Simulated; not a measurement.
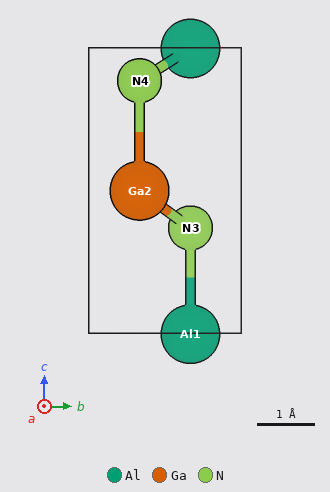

*The input geometry (ball-and-stick view of the cell of the calculation, along the a axis; atoms are numbered from 1 in the order of the input). An atom can appear more than once, as a periodic image.*

Near neighbours in the periodic cell (some may lie outside the picture): Al has 4 N at 1.89 to 1.90 Å; Ga has 4 N at 1.93 to 1.96 Å; N has 1 Al at 1.89 Å and 3 Ga at 1.93 Å; N has 3 Al at 1.90 Å and 1 Ga at 1.96 Å.

# Run report: AlGaN$_{2}$, GW calculation

System: AlGaN$_{2}$ (P3m1, 4 atoms in the cell).
Method: G0W0 on r2SCAN, plane waves, PAW, no spin polarisation.

The structure was built on a prototype by a generator; it need not be a known phase. The geometry comes from this level: r2SCAN. It belongs to a series of runs on one base structure; here: bands and screening cutoff. Figures and captions count atoms from 1; the log counts them from 0 in places.

## Output
```
Engine: dft, x86_64-unknown-linux-gnu
Pseudopotentials: kind: paw
Pseudopotential: Al, paw, valence charge 3, recommended cutoff 500 eV (meta_gga), Al.paw
Pseudopotential: Ga, paw, valence charge 13, recommended cutoff 500 eV (meta_gga), Ga.paw
Pseudopotential: N, paw, valence charge 5, recommended cutoff 500 eV (meta_gga), N.paw
Functional definition: r2SCAN
  parameter k0 = 0.174
  parameter k1 = 0.065
  parameter a1 = 4.9479
  exchange = r2scan_x(k0 = k0, k1 = k1, a1 = a1)
  correlation = r2scan_c
Crystal: 4 atoms, lattice volume = 43.582 Å³
Basis set: ecut = 500 eV, 1099 PW (Γ), exchange–correlation on 96×96×160 points (64 copies of the dense FFT grid, shifted against one another)
Bands: 17, of which v1, the nominal top of the filled ones, is band 13 counted from 1 (12 counted from 0)
Symmetry: 6 space group operations
Space group: P3m1 (ITA 156), of the structure as read, at distance tolerance 3.5e-5 Å
k-points: 24 of 144 (time reversal used)
Non-local potential: Al, projectors of the file, l = 0: 2, l = 1: 2, l = 2: 1
Non-local potential: Ga, projectors of the file, l = 0: 2, l = 1: 2, l = 2: 3, l = 3: 1
Non-local potential: N, projectors of the file, l = 0: 2, l = 1: 2, l = 2: 1
PAW form: soft (Blöchl's): semilocal exchange-correlation on the pseudo side does not see the compensation charge
PAW frozen core: Al, regenerated for the run's functional (the file was generated under x = pbe(κ = 0.804, μ = 0.2195149727645171), c = pbe(β = 0.06672455060314922))
PAW frozen core: Ga, regenerated for the run's functional (the file was generated under x = pbe(κ = 0.804, μ = 0.2195149727645171), c = pbe(β = 0.06672455060314922))
PAW frozen core: N, regenerated for the run's functional (the file was generated under x = pbe(κ = 0.804, μ = 0.2195149727645171), c = pbe(β = 0.06672455060314922))
PAW one-centre angular grid: Al, 302 points (default); XC on 160 Gauss nodes
PAW one-centre angular grid: Ga, 590 points (default); XC on 160 Gauss nodes
PAW one-centre angular grid: N, 302 points (default); XC on 160 Gauss nodes
Initial density: superposition of atomic densities (neutral atoms: chi_scale 0, normalization atom), corrected by the library's trained network
Initial wavefunctions: pseudopotential atomic-orbital guess
Functional: x = r2scan, c = r2scan; τ floored in thin density (d = 2e-4 eV/Å³)
SCF iter   1: F=—  HF=-5104.739432 eV  |F-HF|=—  |Δ(HF+E_count)|=         —  Δρ=9.96e-3  dr2=2.64e-2  dr2_τ=2.49e-1  ethr=1.77e-3  ⟨swp⟩=4.7  Hψ=1823  notcnv=0  defer=42
preconditioner: auto → none  [insulator: Δε(μ)=3.365 eV  Ē_g=16.751 eV  n_scr=10 (ndim 8)  ℏωp=28.7 eV  f_vac=0.000  ε∞_Penn≈3.9]
SCF iter   2: F=—  HF=-5104.839287 eV  |F-HF|=—  |Δ(HF+E_count)|=   9.99e-2  Δρ=4.53e-3  dr2=5.60e-3  dr2_τ=2.26e-4  ethr=1.02e-4  ⟨swp⟩=3.0  Hψ=1001  notcnv=0  defer=47
SCF iter   3: F=—  HF=-5104.838930 eV  |F-HF|=—  |Δ(HF+E_count)|=   3.57e-4  Δρ=2.82e-3  dr2=1.39e-3  dr2_τ=1.08e-4  ethr=2.16e-5  ⟨swp⟩=2.0  Hψ=733  notcnv=0  defer=47
SCF iter   4: F=—  HF=-5104.838843 eV  |F-HF|=—  |Δ(HF+E_count)|=   8.74e-5  Δρ=6.05e-4  dr2=1.54e-4  dr2_τ=4.53e-5  ethr=5.34e-6  ⟨swp⟩=3.0  Hψ=753  notcnv=0  defer=48
SCF iter   5: F=—  HF=-5104.838823 eV  |F-HF|=—  |Δ(HF+E_count)|=   1.99e-5  Δρ=1.68e-4  dr2=1.18e-5  dr2_τ=1.53e-6  ethr=5.94e-7  ⟨swp⟩=2.0  Hψ=669  notcnv=0  defer=35
SCF iter   6: F=—  HF=-5104.838820 eV  |F-HF|=—  |Δ(HF+E_count)|=   2.74e-6  Δρ=5.56e-5  dr2=9.32e-7  dr2_τ=1.57e-7  ethr=4.53e-8  ⟨swp⟩=2.0  Hψ=592  notcnv=0
SCF iter   7: F=—  HF=-5104.838820 eV  |F-HF|=—  |Δ(HF+E_count)|=   8.09e-9  Δρ=2.39e-5  dr2=1.60e-7  dr2_τ=7.42e-9  ethr=3.58e-9  ⟨swp⟩=2.0  Hψ=557  notcnv=0
SCF iter   8: F=-5104.838820 eV  HF=-5104.838820 eV  |F-HF|=4.62e-10  |Δ(HF+E_count)|=   2.16e-8  Δρ=3.77e-6  dr2=2.10e-9  dr2_τ=1.18e-10  ethr=3.85e-10  ⟨swp⟩=3.9  Hψ=1372  notcnv=0
SCF 1 converged in 8 iterations: F = -5104.838820 eV  dr2 = 2.10e-9
  greatest PAW one-centre occupation: 0.995 electrons in one spin orbital (limit 2), on the Ga atom at site 1 (counted from 0), in its partial waves of l = 2
NSCF: frozen V_eff on 24 k-points, pencils in batches of 32, up to order 68
the band table was solved once the SCF had ended and its energy, with any forces and stress, was formed, with the checks that follow a solve (2063 applications of the Hamiltonian). They found nothing against the state; the energy, forces and stress were not computed again (output.eigenvalues in the input reference)
NSCF: frozen V_eff on 24 k-points
G₀W₀ screening: q 1/24
G₀W₀ screening: q 1/24 (q-point 16)
G₀W₀ screening: q 3/24 (q-point 18)
G₀W₀ screening: q 3/24 (q-point 19)
G₀W₀ screening: q 5/24 (q-point 20)
G₀W₀ screening: q 5/24 (q-point 21)
G₀W₀ screening: q 7/24 (q-point 4)
G₀W₀ screening: q 7/24 (q-point 5)
G₀W₀ screening: q 9/24 (q-point 6)
G₀W₀ screening: q 9/24 (q-point 7)
G₀W₀ screening: q 11/24 (q-point 8)
G₀W₀ screening: q 11/24 (q-point 9)
G₀W₀ screening: q 13/24 (q-point 10)
G₀W₀ screening: q 13/24 (q-point 11)
G₀W₀ screening: q 15/24 (q-point 13)
G₀W₀ screening: q 15/24
G₀W₀ screening: q 17/24
G₀W₀ screening: q 17/24 (q-point 23)
G₀W₀ screening: q 19/24 (q-point 12)
G₀W₀ screening: q 19/24 (q-point 14)
G₀W₀ screening: q 21/24 (q-point 2)
G₀W₀ screening: q 21/24 (q-point 22)
G₀W₀ screening: q 23/24 (q-point 24)
G₀W₀ screening: q 23/24 (q-point 3)
G₀W₀ self-energy: k 1/16
G₀W₀ self-energy: k 2/16
G₀W₀ self-energy: k 3/16
G₀W₀ self-energy: k 4/16
G₀W₀ self-energy: k 5/16
G₀W₀ self-energy: k 6/16
G₀W₀ self-energy: k 7/16
G₀W₀ self-energy: k 8/16
G₀W₀ self-energy: k 9/16
G₀W₀ self-energy: k 10/16
G₀W₀ self-energy: k 11/16
G₀W₀ self-energy: k 12/16
G₀W₀ self-energy: k 13/16
G₀W₀ self-energy: k 14/16
G₀W₀ self-energy: k 15/16
G₀W₀ self-energy: k 16/16
SCF converged after 8 iterations
Free energy (F): -5104.838820 eV
Harris-Foulkes:  -5104.838820 eV  (|F-HF|=4.62e-10)
Internal energy: -5104.838820 eV  (E = F + TS)
E sigma→0 (E₀):  -5104.838820 eV
Fermi energy:    8.317767 eV
--- Per-component energies (eV) ---
  E_band       = -11.348995
  E_kinetic    = 407.722903
  E_local      = -2562.521015  (includes V_loc(G=0)·N_el)
  E_nonlocal   = 530.731174
  E_hartree    = 1168.607592
  E_xc         = -220.676901
  E_vxc        = -262.876198  (∫ρ·V_xc dr)
  E_paw        = -2739.774570  (= ΣΔE_a)
  E_vpaw       = -475.865175  (= ΣTr[D̂ρ^β])
  E_aug_tail   = -0.000006  (compensation charges beyond the density's cutoff)
  E_vtau       = 14.245244  (kinetic-family band-sum trace: ∫τ·v_τ [+ j·A + Jᵃ·Aᵃ] dr)
  E_ewald      = -1688.155691
  E_core_change = -0.772307  (= ΣΔE_core)
  E_smearing   = -0.000000  (= −TS)
  E_closure    = -0.000000  (closes the sum)
  Σ components = -5104.838820   (vs F -5104.838820, Δ=0.00e0)
--- Band table (eV; the first three rows and the last of 24) ---
  k-point 0: bands = ["-8.1617", "-6.7972", "-5.2560", "-5.2560", "-4.9612", "-4.9612", "-4.3278", "1.6104", "7.1489", "7.1489", "8.1906", "8.3178", "8.3178", "11.7118", "14.5703", "18.8758", "19.6506"]
  k-point 1: bands = ["-7.9725", "-6.9283", "-5.2561", "-5.2561", "-4.9619", "-4.9619", "-4.6490", "2.4922", "6.9132", "7.2349", "7.2349", "8.2248", "8.2248", "12.7486", "14.6777", "18.4945", "19.6013"]
  k-point 2: bands = ["-7.6551", "-7.1940", "-5.2562", "-5.2562", "-4.9625", "-4.9625", "-4.9274", "4.0141", "5.1777", "7.3413", "7.3413", "8.1113", "8.1113", "13.8037", "14.6377", "18.1137", "18.8167"]
  k-point 23: bands = ["-6.9521", "-6.0716", "-5.1475", "-5.0386", "-4.9844", "-4.5350", "-3.4569", "2.1587", "3.2778", "4.0394", "4.2883", "6.9579", "7.1887", "15.5622", "15.9125", "16.2931", "16.6082"]
--- G₀W₀: contour deformation, 6 samples at zero and on the imaginary axis and 2 off it, 144 q-points, 238 empty bands' worth ---
  eigenvalues of the whole cell's RPA ε∞ on this k-mesh (on a slab, of 1 + 4πα/V) = 4.4124, 4.4124, 4.4586; static W/v taken at q = 0 is 0.225967
  bands read: the sum over 251 bands ends inside a degenerate multiplet in 2 slots, whose members it reads at an even weight; the widest, k=0: bands 251 to 252 (counted from 1) at 1/2 each
  gw.qp_kpoints: band_edges: 16 of 24 stored k-points solved, in 1 pass; an edge of the gap read off the rows below is read off those points alone
    valence top: of the k-points left out ik 5 came nearest to being solved in a further pass, in band 13 (counted from 1, as in the quasiparticle table): it holds the edge there only if its correction is more favourable than any solved in that band by at least 0.631 eV; those differ by 0.274 eV
    conduction bottom: of the k-points left out ik 18 came nearest to being solved in a further pass, in band 14 (counted from 1, as in the quasiparticle table): it holds the edge there only if its correction is more favourable than any solved in that band by at least 2.305 eV; those differ by 0.440 eV
    ik  band        ε_KS         Σx   Σc(E_QP)       V_xc       Z   E_QP_lin       E_QP  E_QP is
     0    12      8.3178   -23.4017     2.8434   -19.8914  0.7905     7.6471     7.6509  root
     0    13      8.3178   -23.4017     2.8434   -19.8914  0.7905     7.6471     7.6509  root
     0    14     11.7118   -10.5871    -3.9088   -15.0144  0.8234    12.2320    12.2304  root
     0    15     14.5703    -8.6433    -4.4092   -13.5278  0.8297    15.0472    15.0456  root
     1    12      8.2248   -23.4216     2.8674   -19.8792  0.7902     7.5459     7.5498  root
     1    13      8.2248   -23.4216     2.8674   -19.8792  0.7902     7.5459     7.5498  root
     1    14     12.7486   -11.0207    -3.9944   -15.5832  0.8172    13.3189    13.3168  root
     1    15     14.6777    -8.7235    -4.4275   -13.6484  0.8256    15.1770    15.1751  root
     2    12      8.1113   -23.4794     2.8918   -19.9059  0.7899     7.4256     7.4296  root
     2    13      8.1113   -23.4794     2.8918   -19.9059  0.7899     7.4256     7.4296  root
     2    14     13.8037   -10.6706    -4.4306   -15.7345  0.8151    14.4400    14.4371  root
     2    15     14.6377    -9.0943    -4.3393   -13.9636  0.8165    15.1699    15.1677  root
     3    12      7.9925   -22.6837     2.8829   -19.0918  0.7893     7.2791     7.2835  root
     3    13      8.0743   -23.0974     2.8957   -19.5062  0.7898     7.3746     7.3789  root
     3    14     13.1351   -10.9165    -4.0434   -15.5437  0.8150    13.7211    13.7188  root
     3    15     15.7014    -8.7862    -4.5841   -13.9051  0.8227    16.2384    16.2361  root
     4    12      7.7021   -22.6731     2.9482   -18.9836  0.7889     6.9558     6.9608  root
     4    13      7.8912   -22.9878     2.9232   -19.3543  0.7894     7.1764     7.1809  root
     4    14     13.6937   -10.5952    -4.2109   -15.4034  0.8133    14.2936    14.2910  root
     4    15     15.7925    -8.9257    -4.6228   -14.0960  0.8185    16.3425    16.3399  root
     6    12      7.5755   -22.4133     2.9598   -18.6990  0.7886     6.8157     6.8210  root
     6    13      7.9322   -23.0857     2.9249   -19.4520  0.7895     7.2189     7.2234  root
     6    14     13.6541   -10.5411    -4.1941   -15.3277  0.8135    14.2491    14.2466  root
     6    15     15.7458    -8.9132    -4.6378   -14.1053  0.8168    16.3028    16.3001  root
     7    12      7.1522   -21.8844     3.0029   -18.0920  0.7872     6.3567     6.3628  root
     7    13      7.6222   -22.6589     2.9962   -18.9171  0.7884     6.8715     6.8766  root
     7    14     14.4525    -8.8757    -4.3734   -13.7213  0.8223    14.9265    14.9248  root
     7    15     15.1725    -7.6670    -4.4722   -12.5971  0.8234    15.6320    15.6303  root
     8    12      7.3240   -22.3628     3.0257   -18.5654  0.7872     6.5466     6.5523  root
     8    13      7.3571   -22.4471     3.0366   -18.6418  0.7876     6.5828     6.5884  root
     8    14     13.7642    -7.6055    -4.2541   -12.2317  0.8320    14.1372    14.1363  root
     8    15     15.3629    -8.0819    -4.4210   -12.8998  0.8239    15.7610    15.7597  root
     9    12      6.6312   -21.5787     3.2220   -17.4812  0.7847     5.7477     5.7557  root
     9    13      6.9501   -22.4088     3.0921   -18.5331  0.7861     6.1603     6.1664  root
     9    14     14.0865    -7.8222    -4.2867   -12.5159  0.8277    14.4948    14.4935  root
     9    15     14.4175    -8.2370    -4.2420   -12.8571  0.8278    14.7966    14.7956  root
    10    12      7.1511   -21.9749     3.0331   -18.1564  0.7867     6.3597     6.3657  root
    10    13      7.3892   -22.5273     3.0357   -18.7243  0.7878     6.6163     6.6219  root
    10    14     13.9737    -8.9216    -4.2422   -13.6201  0.8253    14.4315    14.4300  root
    10    15     14.9852    -6.9835    -4.3898   -11.7242  0.8280    15.3372    15.3362  root
    11    12      6.2011   -20.9023     3.1107   -16.9159  0.7845     5.3169     5.3254  root
    11    13      7.4133   -22.4901     3.0409   -18.6822  0.7877     6.6408     6.6464  root
    11    14     14.1847    -6.6540    -4.2174   -11.1706  0.8357    14.4845    14.4838  root
    11    15     14.7351    -8.9866    -4.2413   -13.6369  0.8254    15.1454    15.1441  root
    12    12      6.7610   -21.6468     3.0724   -17.7519  0.7859     5.9316     5.9385  root
    12    13      7.1369   -22.2886     3.0871   -18.4089  0.7868     6.3382     6.3443  root
    12    14     13.4435    -7.6405    -4.1097   -12.0928  0.8343    13.7868    13.7860  root
    12    15     14.5439    -7.6765    -4.2440   -12.2434  0.8325    14.8675    14.8668  root
    13    12      6.6387   -22.1861     3.1799   -18.1835  0.7846     5.8091     5.8161  root
    13    13      6.8509   -22.2566     3.0535   -18.3857  0.7866     6.0268     6.0335  root
    13    14     13.4486    -7.4661    -4.1538   -11.9769  0.8326    13.8065    13.8056  root
    13    15     13.9621    -8.2205    -4.1278   -12.6729  0.8335    14.2874    14.2867  root
    19    12      6.7685   -21.8551     3.2105   -17.8330  0.7835     5.9501     5.9569  root
    19    13      7.0265   -21.9999     2.9514   -18.2527  0.7879     6.2245     6.2307  root
    19    14     14.4259    -7.9137    -4.3196   -12.6622  0.8266    14.8562    14.8548  root
    19    15     14.9495    -8.3711    -4.2969   -13.0619  0.8244    15.3446    15.3434  root
    21    12      5.5956   -21.6970     3.5553   -17.2523  0.7753     4.6961     4.7063  root
    21    13      5.6255   -21.4391     3.4102   -17.0880  0.7798     4.6738     4.6847  root
    21    14     13.8523    -5.9425    -4.0883   -10.2241  0.8398    14.0459    14.0455  root
    21    15     17.3469    -8.2274    -4.8859   -13.5980  0.7970    17.8343    17.8316  root
    23    12      6.9579   -22.1103     3.2437   -18.0798  0.7829     6.1648     6.1711  root
    23    13      7.1887   -21.9928     2.8768   -18.3410  0.7889     6.4080     6.4137  root
    23    14     15.5622    -8.8583    -4.6544   -14.0773  0.8273    16.1292    16.1267  root
    23    15     15.9125    -6.9055    -4.5535   -11.8375  0.8149    16.2922    16.2909  root
```

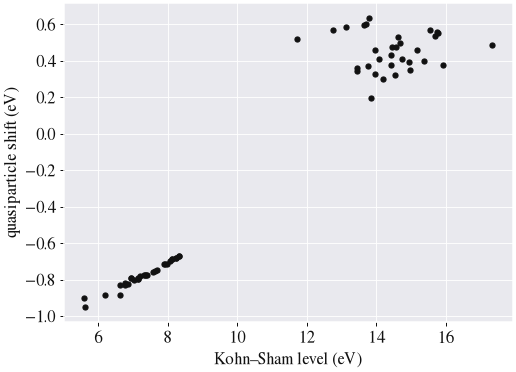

*Quasiparticle corrections (linearised) against the Kohn–Sham levels, for the bands and k-points computed.*

On this mesh the gap goes from 3.39 to 4.58 eV.

The run was set up as follows.

## The input
```yaml
crystal:
  lattice:
    - [3.1434252272, 0.0, 0.0]
    - [-1.5717126136, 2.7222861016, 0.0]
    - [0.0, 0.0, 5.092978013]
  atoms:
    - { symbol: Al, position: [0.3333333333, 0.6666666667, -0.0027286699] }
    - { symbol: Ga, position: [0.6666666667, 0.3333333333, 0.4992736222] }
    - { symbol: "N", position: [0.3333333333, 0.6666666667, 0.3690348424] }
    - { symbol: "N", position: [0.6666666667, 0.3333333333, 0.8844202054] }
kpoints:
  mp_grid: { grid: [6, 6, 4] }
hamiltonian:
  xc: r2scan
scf:
  occupations: { method: fixed }
gw:
  n_empty_bands: 238
  ecut_chi: 180
  qp_bands: [v2, c2]
  qp_kpoints: band_edges
  screening: { model: contour_deformation }
```

## Summary

| quantity | value |
| --- | --- |
| outcome | converged |
| space group (tolerance 0.01 Å) | P3m1 (156) |
| electrons treated | 26 |
| free energy | −5104.8388 eV |
| Fermi energy | 8.318 eV |
| gap on the k-point mesh | 3.39 eV |
| quasiparticle gap on the mesh | 4.58 eV |
| hardware | 1 × NVIDIA H100 80GB HBM3, 2 threads of AMD EPYC (Zen 3), 1656 GiB of memory available, shared host |
| wall time | 19 s (CPU time 27 s) |
| peak memory | 1.7 GiB |

## Remarks

The GW levels are not extrapolated in basis or mesh.
